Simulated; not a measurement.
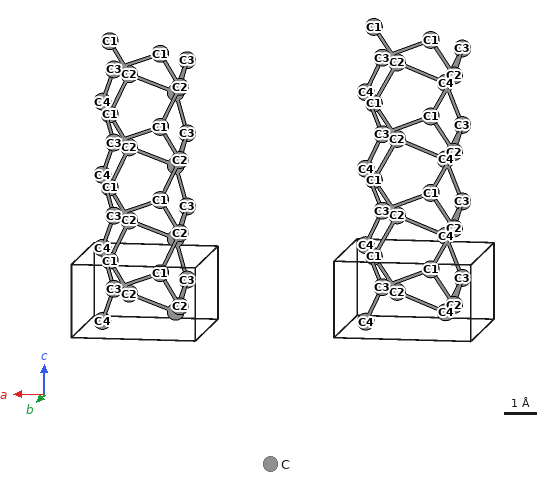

Two geometries of crystalline C (a generated structure, set up in C222_1) (coarse preliminary run), drawn at one scale. One is the start of a relaxation, the other its converged end. A ball-and-stick model of the conventional cell (2 times the calculation's cell), repeated 1 × 1 × 4 with one cell outlined, seen from a free direction. Lengths and directions refer to the drawn axes.

Method: DFT PBE, scalar-relativistic, plane waves, PAW. Set-up: plane-wave cutoff 420 eV; k-point mesh 6 × 6 × 8; occupations gaussian; smearing width 0.1 eV; no spin polarisation; cell and atoms relaxed; force threshold 0.04 eV/Å; at most 70 steps.

Which one is relaxed?

Answer. The right one is the relaxed one. The largest moves relative to the cell, 0.090 Å, are those of C1, C2, C3 and C4. C4 goes along [1 2 −1]. Cell: a 3.973 → 4.391 Å (+10.5 %), b 4.302 → 4.393 Å (+2.1 %), c 2.345 → 2.452 Å (+4.6 %). Volume +18.0 %. Among the contacts that change: C1–C4 1.516 → 1.673 Å, C1–C3 1.586 → 1.672 Å, C1–C2 1.489 → 1.524 Å. Bond angles that change, for instance: C1–C2–C3 143.1° → 133.3°, C1–C2–C4 125.6° → 133.3°, C1–C2–C1 103.8° → 107.1°. The space group (tolerance 0.01 Å) goes from C222_1 (No. 20) to P4_322 (No. 95). Over 6 accepted moves (9 points after the start) the energy falls by 1.264 eV per cell of the calculation. Largest force component: 2.4 eV/Å at the start, 0.00028 eV/Å at the end. The pressure goes from 80.14 to −0.01 GPa. The line search rejected the trial step at point 3 of the run, counted from 0. The SCF was repeated twice at an unchanged geometry on a basis and grid sized afresh for the cell, which shifted the energy by 47.0 meV per cell of the calculation at most.

The PBE cell relaxation behind this (4 atoms in its input) took 21 s of wall time on one thread of Arm Neoverse V1, with a peak memory of 0.29 GiB. Launch command: `dft run input.yaml --threads 1 --pin off --max-ram 2560MiB --backend cpu --events-out ev --progress --plain --runs-dir out`. The host was shared with other jobs. The program was a development build.
